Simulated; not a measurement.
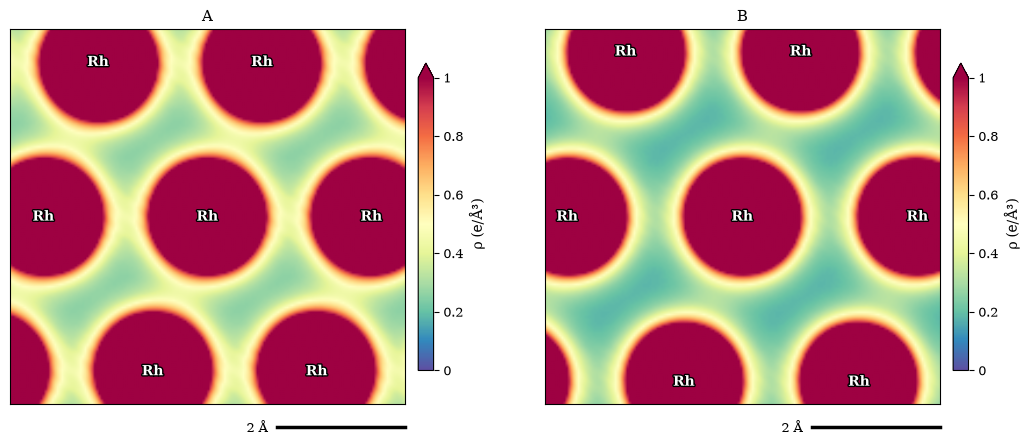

Rh. The valence electron density of two cells that differ in size, on the (011̄) plane of each (indices in the axes of the calculation cell), at one length scale and on one colour scale; one has 13.0 and the other 15.8 Å³ an atom.

Computed with DFT, r2SCAN, plane waves (500 eV) with PAW, scalar-relativistic.

### Which is the denser cell? Describe the effect of the change.

Panel A is the smaller cell, by 18 % in volume. From the larger cell to the smaller, the shortest Rh–Rh contact goes from 2.74 to 2.57 Å, and the density at its midpoint from 0.31 to 0.45 e/Å³; the pressure goes from −21 to 26 GPa.

Run times: of two timed runs behind this (r2SCAN equation of state), the shorter took 6.6 s of wall time and the longer 8.9 s, on one thread of Intel Xeon Platinum 8259CL (Skylake/Cascade Lake). Shared hosts; development build.
